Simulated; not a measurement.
System: Hf (space group Pm-3m).

How it was computed, with an electronic-structure code: plane-wave DFT, scalar-relativistic PAW made under PBE with cores redone for the functional, no dispersion; the given relaxed cell is scaled uniformly, energy at zero smearing counts from the unscaled cell, pressure at the given Fermi-Dirac smearing is positive in compression. All runs: no spin polarisation.

wave cutoff 420 eV; smearing width 0.1 eV; k mesh 12×12×12.

V(given) differs: PBEsol 23.53 Å³/atom, revPBE 25.42 Å³/atom.

Predict the pressure against V/V(given), with one curve for each functional. The cases: PBEsol; revPBE.

The fitted equilibrium volumes, smallest first, are PBEsol 23.59, revPBE 25.42 Å³/atom. The fitted bulk moduli, smallest first, are revPBE 72.2, PBEsol 79.6 GPa. For PBEsol, the pressure falls from 13.04 GPa at V/V(given) 0.88 to −7.27 GPa at 1.12, and changes sign near 1.00. For revPBE, the pressure falls from 11.36 GPa at V/V(given) 0.88 to −6.55 GPa at 1.12, and changes sign near 1.00.

PBEsol:
```tsv
V/V(given)	pressure (GPa)
0.88	13.04
0.92	7.98
0.96	3.79
1.00	0.28
1.04	-2.68
1.08	-5.17
1.12	-7.27
```

revPBE:
```tsv
V/V(given)	pressure (GPa)
0.88	11.36
0.92	6.92
0.96	3.21
1.00	0.08
1.04	-2.54
1.08	-4.72
1.12	-6.55
```

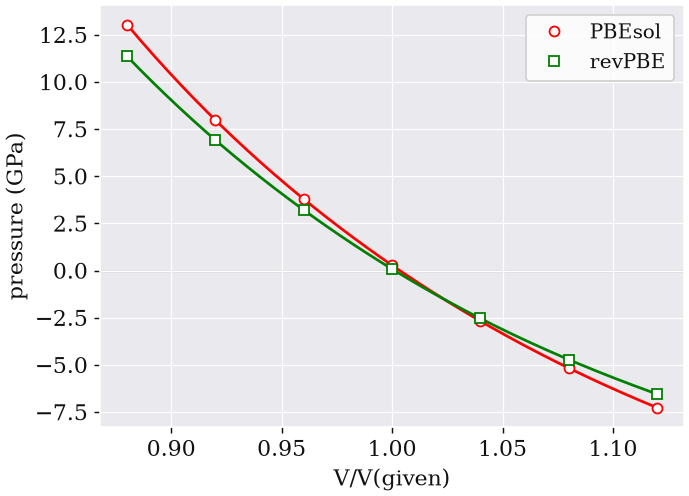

Wall times: revPBE equation of state (7 runs), 1.1 to 1.8 s each; PBEsol equation of state (7 runs), 1.2 to 2 s each. They ran on 2 threads (processor not recorded). This isn't a like-for-like benchmark. The program was a development build.
